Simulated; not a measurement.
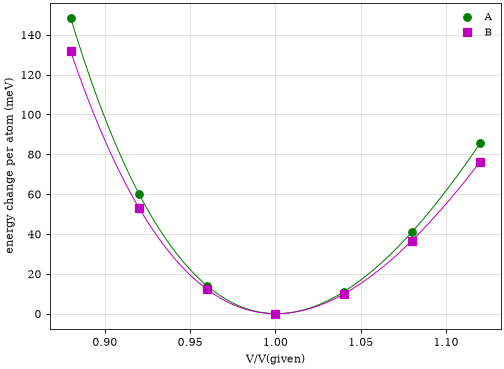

The figure shows the energy change per atom against V/V(given), with one curve for each functional, for Au (space group Pm-3m). The labels are replaced by letters. In alphabetical order the cases are: PBE; r2SCAN.

Calculation: plane-wave DFT, scalar-relativistic PAW made under PBE with cores redone for the functional, no dispersion; the given relaxed cell is scaled uniformly, energy at zero smearing counts from the unscaled cell, pressure at the given Fermi-Dirac smearing is positive in compression. All runs: no spin polarisation.

```csv
setting,value
smearing width,0.1 eV
k mesh,13×13×13
```

Question: Which letter stands for which functional?

Answer: A: r2SCAN; B: PBE.

Timing: 14 timed runs behind this took 2.4 to 6.8 s of wall time each (median 4 s), on one thread of Intel Xeon Platinum 8259CL (Skylake/Cascade Lake). The hosts were shared, and the program was a development build.
